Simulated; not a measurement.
A series of calculations on O

**1. Relaxation**

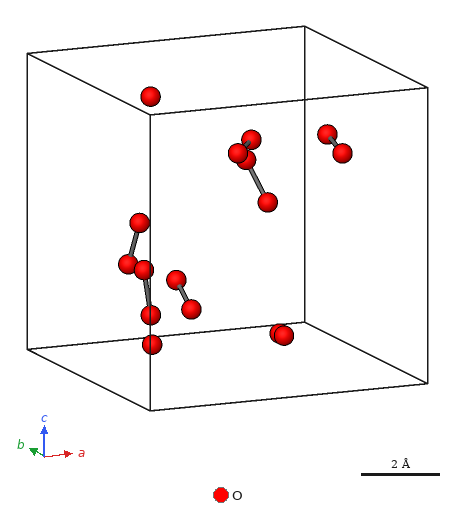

An amorphous cell of composition O, before the relaxation. A ball-and-stick model of the cell of the calculation, seen slightly off an axis.

The cell holds 8 O2. The run prepares the start of a later molecular dynamics calculation, from a guessed geometry.

These are results of DFT LDA, scalar-relativistic, plane waves, PAW, not measurements.

Input file:
```yaml
accuracy: low
crystal:
  lattice:
    - [7.877294, 0.0, 0.0]
    - [0.0, 7.877294, 0.0]
    - [0.0, 0.0, 7.877294]
  atoms:
    - { symbol: O, position: [0.5320442, 0.3777034, 0.7884667], spin: 1.0 }
    - { symbol: O, position: [0.4302643, 0.2571528, 0.7772273], spin: 1.0 }
    - { symbol: O, position: [0.1306098, 0.3812909, 0.5437339], spin: 1.0 }
    - { symbol: O, position: [0.1125467, 0.4322546, 0.3950922], spin: 1.0 }
    - { symbol: O, position: [0.5237429, 0.969617, 0.192317], spin: 1.0 }
    - { symbol: O, position: [0.5149709, 0.8274817, 0.1234799], spin: 1.0 }
    - { symbol: O, position: [0.8673991, 0.5164495, 0.7468975], spin: 1.0 }
    - { symbol: O, position: [0.8532574, 0.3619126, 0.7162991], spin: 1.0 }
    - { symbol: O, position: [0.0076786, 0.0679273, 0.4610376], spin: 1.0 }
    - { symbol: O, position: [0.0343238, 0.0721275, 0.3051841], spin: 1.0 }
    - { symbol: O, position: [0.7760311, 0.6635241, 0.0449448], spin: 1.0 }
    - { symbol: O, position: [0.8256146, 0.8111055, 0.0170322], spin: 1.0 }
    - { symbol: O, position: [0.7838897, 0.8133777, 0.4632285], spin: 1.0 }
    - { symbol: O, position: [0.7248825, 0.8564689, 0.6035111], spin: 1.0 }
    - { symbol: O, position: [0.2344766, 0.5135739, 0.0955123], spin: 1.0 }
    - { symbol: O, position: [0.2148039, 0.4816923, -0.0581577], spin: 1.0 }
magnetization:
  spin_polarized: true
basis:
  ecutwfc: 420.0
kpoints:
  mp_grid: { grid: [1, 1, 1] }
hamiltonian:
  xc: lda
scf:
  occupations: { method: fermi_dirac, width: 0.02 }
  lower_state_search: "off"
relax:
  f_tol: 0.3
  max_steps: 15
  adjacent_minimum: "off"
```

Run as
```bash
dft run input.yaml --threads 1 --pin off --max-ram 3072MiB --backend cpu --events-out ev --progress --plain --runs-dir out
```

Q: Where does the relaxation end?

A: The largest move is that of O11, 0.69 Å along [3 −2 2]. The lattice vectors keep their values. Among the contacts that change: O11–O12 1.246 → 1.202 Å. The energy falls by 0.806 eV per cell of the calculation in 4 geometry steps. Largest force component left free by the constraints: 2.9 eV/Å at the start, 0.26 eV/Å at the end. The run took 21 s on 1 thread of Arm Neoverse V1, with other jobs on the host, peak memory 0.47 GiB.

Final geometry:

```
O
1.0
     7.87729    0.00000    0.00000
     0.00000    7.87729    0.00000
     0.00000    0.00000    7.87729
O
16
Direct
  0.50285 0.42469 0.81842
  0.43946 0.28713 0.79909
  0.18569 0.39929 0.55496
  0.12108 0.43515 0.42119
  0.54372 0.94896 0.20082
  0.51543 0.81199 0.14072
  0.85552 0.51162 0.71610
  0.84911 0.35959 0.71351
  0.96922 0.09513 0.42912
  0.99020 0.05855 0.28221
  0.84135 0.62049 0.08327
  0.87121 0.76033 0.02992
  0.77440 0.77668 0.44427
  0.73336 0.82662 0.58187
  0.21210 0.56184 0.06991
  0.16184 0.52561 0.93043
```

The end point in the same view:

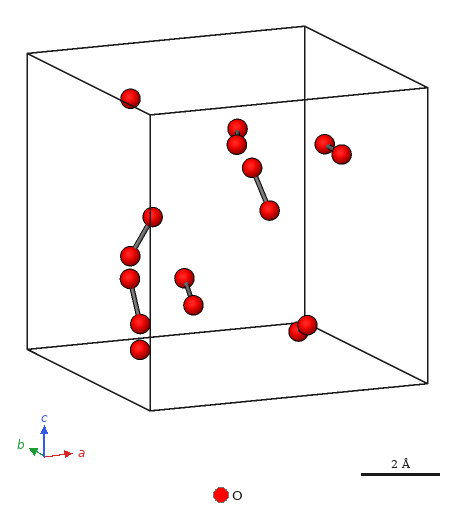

Limits of the set-up: the program's low-accuracy preset was used; the periodic images lie only 7.9 Å apart, so the values are limited by the cell's size.

**2. Dynamics**

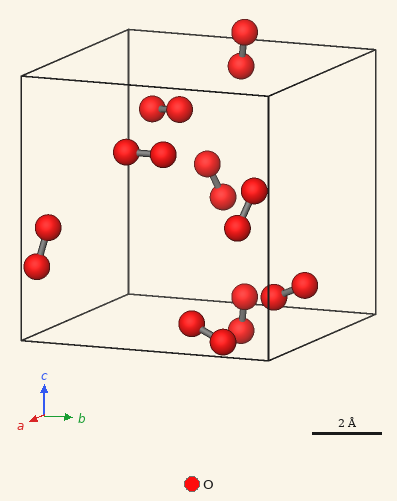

Starting frame of a dynamics run of a periodic cell with 8 O2 at 0.87 g/cm³. A ball-and-stick model of the simulation cell, seen slightly off an axis.

The calculation used DFT LDA, scalar-relativistic, plane waves, PAW.

The input:
```yaml
accuracy: low
crystal:
  lattice:
    - [7.877294, 0.0, 0.0]
    - [0.0, 7.877294, 0.0]
    - [0.0, 0.0, 7.877294]
  atoms:
    - { symbol: O, position: [0.50285062, 0.42469105, 0.81841717], spin: 0.54 }
    - { symbol: O, position: [0.43945922, 0.28712701, 0.79908968], spin: 0.55 }
    - { symbol: O, position: [0.18569433, 0.39928513, 0.55496123], spin: 0.55 }
    - { symbol: O, position: [0.12107824, 0.4351494, 0.42118992], spin: 0.55 }
    - { symbol: O, position: [0.54371806, 0.9489618, 0.20081582], spin: 0.54 }
    - { symbol: O, position: [0.51542932, 0.81198857, 0.14071919], spin: 0.54 }
    - { symbol: O, position: [0.85551545, 0.51162065, 0.71610145], spin: 0.54 }
    - { symbol: O, position: [0.8491109, 0.35958735, 0.71351243], spin: 0.54 }
    - { symbol: O, position: [-0.03077703, 0.09513067, 0.42911517], spin: 0.55 }
    - { symbol: O, position: [-0.0097999, 0.05854629, 0.28221038], spin: 0.55 }
    - { symbol: O, position: [0.84134946, 0.62049104, 0.08327497], spin: 0.55 }
    - { symbol: O, position: [0.87120693, 0.76033205, 0.02991886], spin: 0.55 }
    - { symbol: O, position: [0.77440026, 0.77667725, 0.4442729], spin: 0.54 }
    - { symbol: O, position: [0.73335531, 0.8266232, 0.58187399], spin: 0.55 }
    - { symbol: O, position: [0.21210338, 0.56183746, 0.06990599], spin: 0.55 }
    - { symbol: O, position: [0.16184155, 0.52561079, -0.06957267], spin: 0.55 }
magnetization:
  spin_polarized: true
basis:
  ecutwfc: 420.0
kpoints:
  mp_grid: { grid: [1, 1, 1] }
hamiltonian:
  xc: lda
scf:
  occupations: { method: fermi_dirac, width: 0.02 }
  lower_state_search: "off"
md:
  timestep: 1.5
  n_steps: 180
  ensemble: nvt_langevin
  temperature: 700.0
  initial_velocities: maxwell_boltzmann
  seed: 787802
  friction: 0.02
```

Run as
```bash
dft run input.yaml --threads 1 --pin off --max-ram 3072MiB --backend cpu --events-out ev --progress --plain --runs-dir out
```

**What does the trajectory do?**

The mean temperature in the second half is 649 K (standard deviation 90 K). The potential energy in the second half lies on average 32.9 meV per atom above the first frame. In the second half of the run the atoms are, in the root-mean-square, this far from where they began (common drift taken out): O 0.83 Å. The molecules turn and drift from their places.

Along the run (each row but the first and the last is the mean over the interval that it begins):

```
time (fs)  potential energy (meV/atom)  T (K)
      0.0                          0.0    656
     33.0                         22.8    448
     66.0                         22.4    494
     99.0                         20.5    646
    132.0                         27.3    634
    165.0                         36.7    672
    198.0                         36.3    729
    231.0                         31.3    564
    264.0                         33.8    552
```

The paths of the atoms:

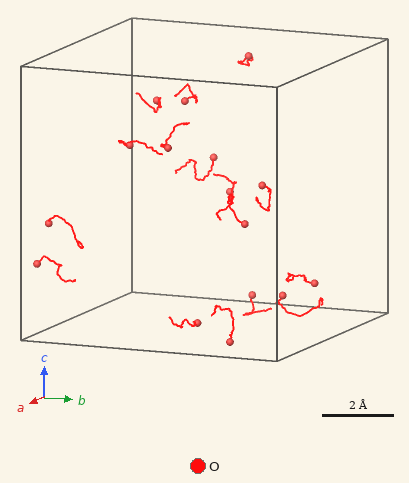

Limits of the set-up: the program's low-accuracy preset was used; the periodic images lie only 7.9 Å apart, so the values are limited by the cell's size.

**3. Energy conservation**

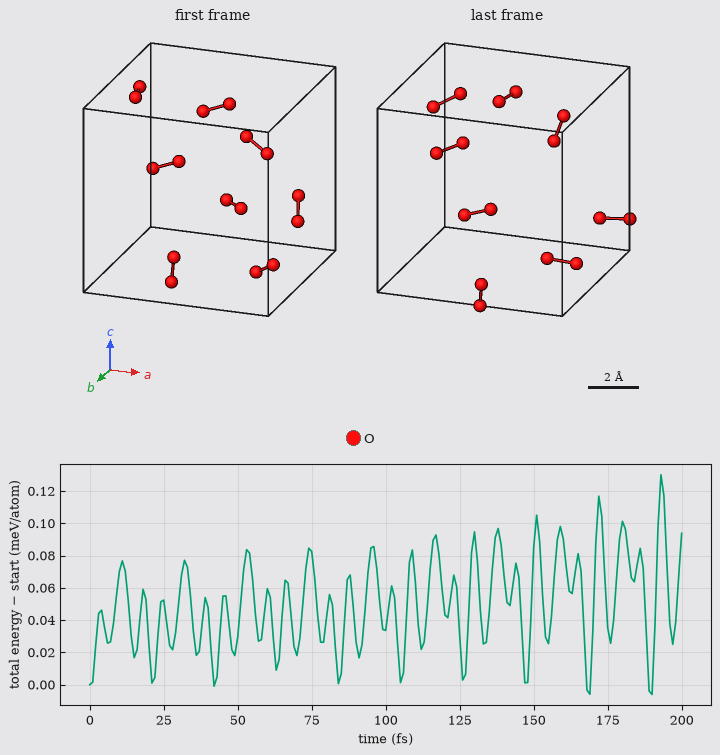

A Born-Oppenheimer molecular dynamics run of a periodic cell with 8 O2 at 0.87 g/cm³, 200 fs long. It starts from the last geometry of an earlier run, with fresh velocities. The picture is a ball-and-stick view of the simulation cell, seen from a free direction.

All numbers below come from an electronic-structure code, DFT LDA, scalar-relativistic, plane waves, PAW. Set-up: plane-wave cutoff 420 eV; k-point mesh 1 × 1 × 1; Fermi-Dirac smearing 0.002 eV; spin collinear; low-accuracy preset; constant energy (NVE); velocities drawn for 700 K; time step 1 fs.

**How well is the energy conserved, and can the run be trusted?**

The total energy stays between −0.0061 and 0.13 meV per atom of its start. A straight-line fit has a slope that amounts to +0.032 meV per atom over 200 fs (under 0.1 % of the mean kinetic energy), and the ripple about it is 0.3 % of the kinetic energy's fluctuation. With a drift under 2 % and a ripple under 7 %, the integration is accurate. Over the second half the temperature averages 745 K (spread ±38 K). The potential energy in the second half lies on average 5.4 meV per atom below the first frame.

Limits of the set-up: the program's low-accuracy preset was used; the periodic images lie only 7.9 Å apart, so the values are limited by the cell's size.

Cost: 16 min on 1 thread of Arm Neoverse V1, with other jobs on the host, peak memory 0.47 GiB.
